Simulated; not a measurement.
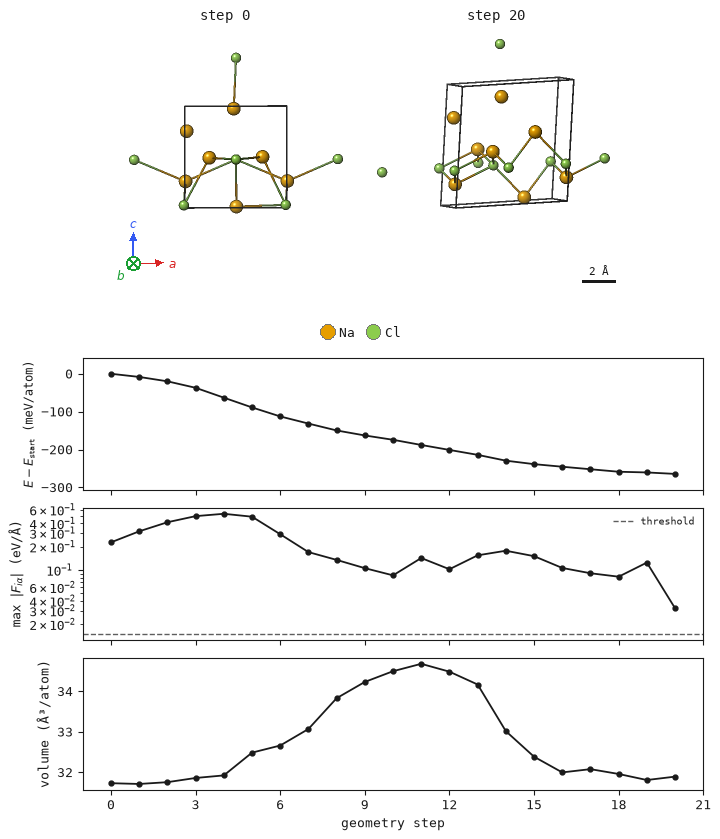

First and last geometry of a relaxation of crystalline Na3Cl (built on the A15_223 type) (coarse preliminary run), with the history of the run. Style: ball-and-stick. Shown: the cell of the calculation, along the b axis.

Case: A15 type (Pm-3n, No. 223); cell x1, atoms moved at random (sigma 0.1 Å) and cell strained at random (1.5 %), then relaxed without symmetry.

Computed with DFT PBE, scalar-relativistic, plane waves, PAW.

The input:
```yaml
crystal:
  lattice:
    - [6.3356712679, -0.0841616832, 0.013346196]
    - [-0.0841616832, 6.3419454516, -0.0118149308]
    - [0.013346196, -0.0118149308, 6.3189157627]
  atoms:
    - { symbol: Na, position: [0.0060050866, 0.4908171697, 0.261151237] }
    - { symbol: Na, position: [0.0171029893, 0.4891286271, 0.756341395] }
    - { symbol: Na, position: [0.2391879747, 0.0008640138, 0.4931620886] }
    - { symbol: Na, position: [0.7620714637, 0.0179107827, 0.4999900562] }
    - { symbol: Na, position: [0.5050448952, 0.7353749895, 0.011698603] }
    - { symbol: Na, position: [0.4793105902, 0.2567656211, -0.024588419] }
    - { symbol: Cl, position: [-0.0103605135, -0.0104199867, 0.0265029419] }
    - { symbol: Cl, position: [0.5016375138, 0.5195587828, 0.4757420973] }
basis:
  ecutwfc: 420
kpoints:
  mp_grid: { grid: [4, 4, 4] }
hamiltonian:
  xc: pbe
scf:
  occupations: { method: gaussian, width: 0.1 }
output:
  forces: true
  stress: true
  eigenvalues: true
relax:
  adjacent_minimum: "off"
  f_tol: 0.015
  max_steps: 120
  cell: { stress_tol: 0.15 }
```

Run as
```bash
dft run input.yaml --threads 1 --pin off --max-ram 2560MiB --backend cpu --events-out ev --progress --plain --runs-dir out
```

Question: What do the curves and the structures tell?

Answer: The run was cut off at its time limit before the relaxation converged, so the last structure is only a point on the way. The largest move relative to the cell is that of Cl7, 2.12 Å along +c. Largest moves by element: Cl 2.12 Å, Na 1.50 Å. The volume changes by +0.5 %, with a 6.336 → 7.018 Å (+10.8 %), b 6.343 → 5.144 Å (−18.9 %), c 6.319 → 7.560 Å (+19.6 %), α 90.2° → 88.0°, β 89.8° → 83.5°, γ 91.5° → 109.3°. Among the contacts that change: Na3–Na4 3.028 → 4.461 Å, Na1–Cl8 3.475 → 4.851 Å, Na1–Na2 3.130 → 4.141 Å, Na3–Cl8 3.648 → 2.772 Å. The space group stays P1 (No. 1). The energy falls by 264 meV per atom in 20 geometry steps. Largest force component: 0.23 eV/Å at the start, 0.032 eV/Å at the end. The pressure goes from 0.01 to 0.10 GPa.

Limits of the set-up: without a dispersion correction the spacing of layers or molecules that only dispersion holds together is unreliable.

The PBE cell relaxation behind this (8 atoms in its input) was stopped at its time limit after 9.6 min of wall time on one thread of Intel Xeon Platinum 8488C (Sapphire Rapids), with a peak memory of 0.61 GiB. The host was shared, so the time is rough. The program was a development build.
